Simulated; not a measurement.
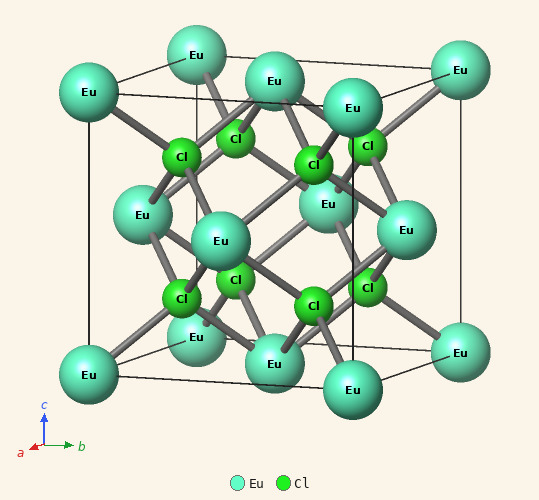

An orthographic ball-and-stick view of the structure, from a general direction. The conventional unit cell is drawn as a box.

EuCl2, space group Fm-3m (No. 225), a = 6.99 Å, b = 6.99 Å, c = 6.99 Å, α = 90.00°, β = 90.00°, γ = 90.00°.

Level of theory and settings: unnamed code, DFT, PAW plane waves, PBE, an energy cutoff of 420 eV, k-points about 0.25 Å⁻¹ apart, Fermi-Dirac smearing of 0.015 eV, collinear spins. The state is ferromagnetic, in a cell of 6 atoms.

### Does it come out as a metal, or with a gap?

A semiconductor at this level, with a gap of 1.16 eV on the k-mesh (the true edges may lie between mesh points, so the gap can be somewhat smaller).

### How far is the cell from zero pressure?

The computed pressure is 0.1 GPa, close to zero.

Where the cell comes from: a generated cell, made by putting these elements into a known structure type (the compound may or may not exist in this form). No relaxation was applied. A calculation with the program used it as input.

Timing: the run behind this (6 atoms in its input) took 42 s of wall time on one thread (processor not recorded). The program was a development build.
